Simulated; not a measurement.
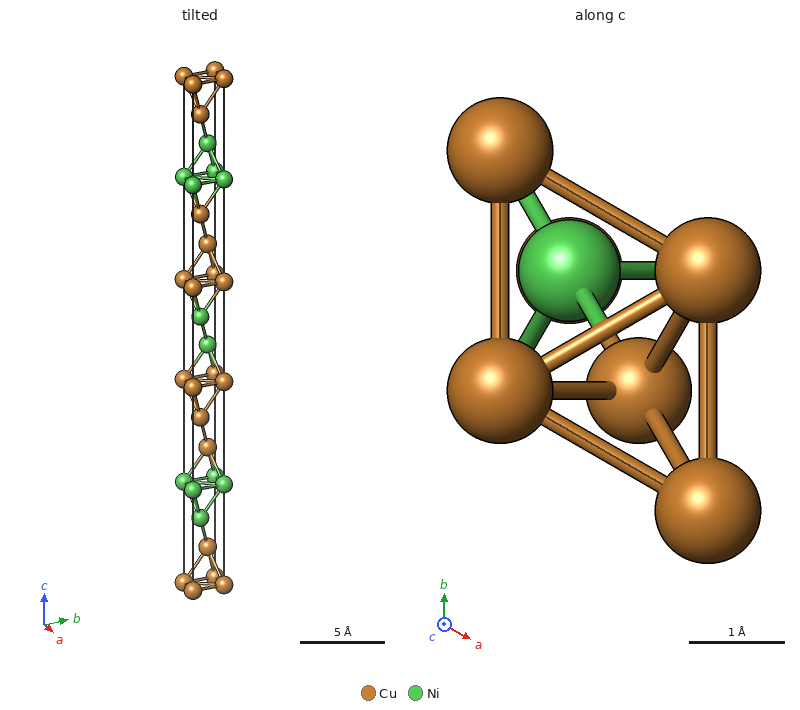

Ball-and-stick model, viewed slightly off an axis and along the c axis. One conventional unit cell is framed, with atoms on its boundary repeated. Cell: a = 2.53 Å, b = 2.53 Å, c = 31.12 Å, α = 90.00°, β = 90.00°, γ = 120.00°.

Origin of the cell: a structure type filled with these elements by a generator (whether the compound takes this form wasn't checked). Earlier steps of the study may have refined or changed the cell and positions. An electronic-structure calculation with the program was run on it.

### Summary of the structure:

Its composition is Cu3Ni2. The structure has R-3m (No. 166) symmetry and a rhombohedral (trigonal R) lattice. The cell has 15 atoms, namely 9 Cu, 6 Ni. The Ni atoms are each bonded to nine Ni and three Cu in a cuboctahedral arrangement (about 2.5 Å to Ni, 2.5 Å to Cu). Cu takes two kinds of site: 6c with nine Cu and three Ni in a cuboctahedral arrangement (about 2.5 Å to Cu, 2.5 Å to Ni); 3a with twelve Cu in a cuboctahedral arrangement at about 2.5 Å. The bonds build a three-dimensional framework.

Results below were computed with an electronic-structure code, DFT PBE, scalar-relativistic, plane waves, PAW; the settings were wavefunction cutoff 420 eV, k-points about 0.16 Å⁻¹ apart, Gaussian smearing of 0.1 eV, collinear spins.

### Which atoms carry magnetic moments in this run, and how do they order?

The state reached is ferromagnetic. Sizes: Ni 0.4 μB; net moment 0.8 μB in the run's cell of 5 atoms.

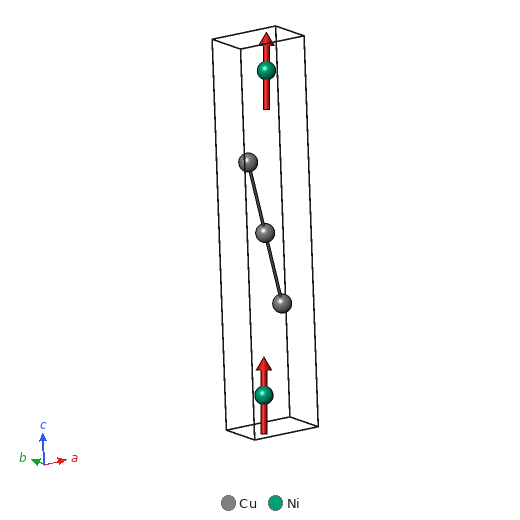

Site moments above 0.25 μB as arrows, small induced ones on non-metal atoms left out (red along the largest or up, blue against, purple across). The run's cell of 5 atoms is drawn in a reduced setting, so axes and origin can differ from the first picture.

### What is the band gap, if any?

No gap: in this calculation bands cross the Fermi level.

### What net charge does each kind of atom have (Bader)?

Cu +0.01 e; Ni -0.02 e.

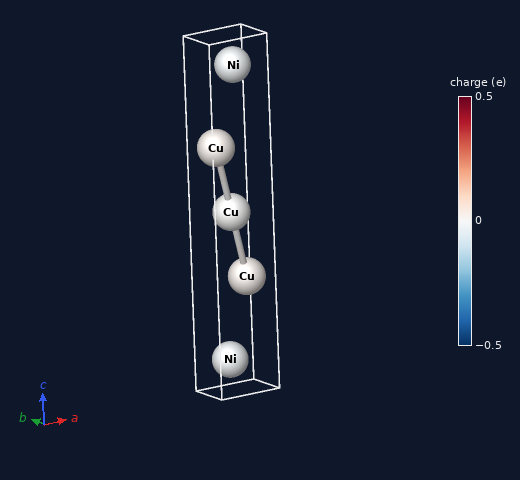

The atoms coloured by those charges. The run's cell of 5 atoms is drawn in a reduced setting, so axes and origin can differ from the first picture.

### Is this an equilibrium geometry for the method given?

Yes. All forces vanish to within 0.01 eV/Å. The pressure is 0.0 GPa, close to zero.

The run behind this (5 atoms in its input, 2 SCF iterations) needed 2.5 min on 4 threads of Arm Neoverse V1, with a peak memory of 2.8 GiB. Command: `dft run input.yaml --threads 4 --pin off --max-ram 8192MiB --backend cpu --events-out ev --progress --plain --runs-dir out`. The host was shared, so the time is rough. The program was a development build.
